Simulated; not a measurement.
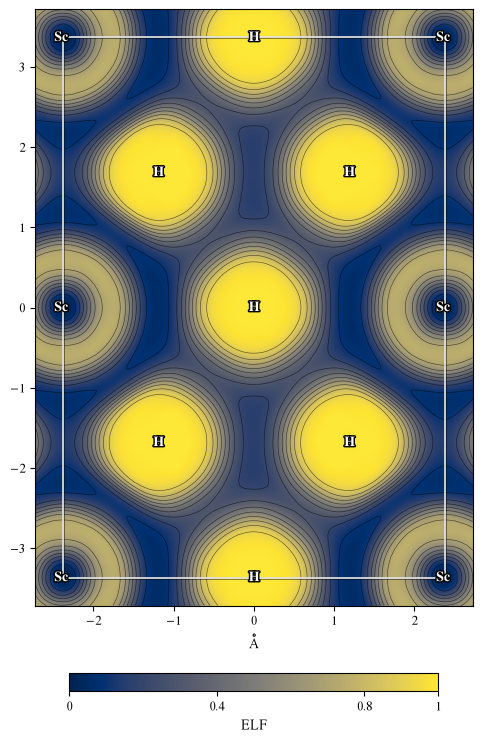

*ScH$_{3}$. Electron localisation function on the (110) plane of the conventional cell.*

Space group Fm-3m; a structure generated by program, which may or may not match a known phase.

Theory: DFT PBE, scalar-relativistic, plane waves, PAW.

Core electrons are frozen (PAW), and the valence fields are smoothed inside the atomic spheres.

```
Sc H
1.0
     4.75978    0.00000    0.00000
     0.00000    4.75978    0.00000
     0.00000    0.00000    4.75978
Sc H
4 12
Direct
  0.00000 0.00000 0.00000
  0.50000 0.50000 0.00000
  0.50000 0.00000 0.50000
  0.00000 0.50000 0.50000
  0.25000 0.25000 0.25000
  0.75000 0.75000 0.25000
  0.75000 0.25000 0.75000
  0.25000 0.75000 0.75000
  0.50000 0.00000 0.00000
  0.00000 0.50000 0.00000
  0.00000 0.00000 0.50000
  0.50000 0.50000 0.50000
  0.75000 0.25000 0.25000
  0.25000 0.75000 0.25000
  0.25000 0.25000 0.75000
  0.75000 0.75000 0.75000
```

> Describe what can be read from this map.

The section cuts through Sc and H sites. Sc–H (2.06 Å): the ELF climbs to about 1 towards the hydrogen. Sc–H (2.38 Å): the ELF climbs to about 1 towards the hydrogen. The features right at Sc lie inside the PAW spheres, where the map follows smoothed inner orbitals and isn't to be read closely.

The PBE cell relaxation behind this (4 atoms in its input) took 19 s of wall time on one thread of Intel Xeon at 2.5 GHz (Skylake/Cascade Lake), with a peak memory of 0.37 GiB. Launch command: `dft run input.yaml --threads 1 --pin off --max-ram 2560MiB --backend cpu --events-out ev --progress --plain --runs-dir out`. The host was shared, so the time is rough. The program was a development build.
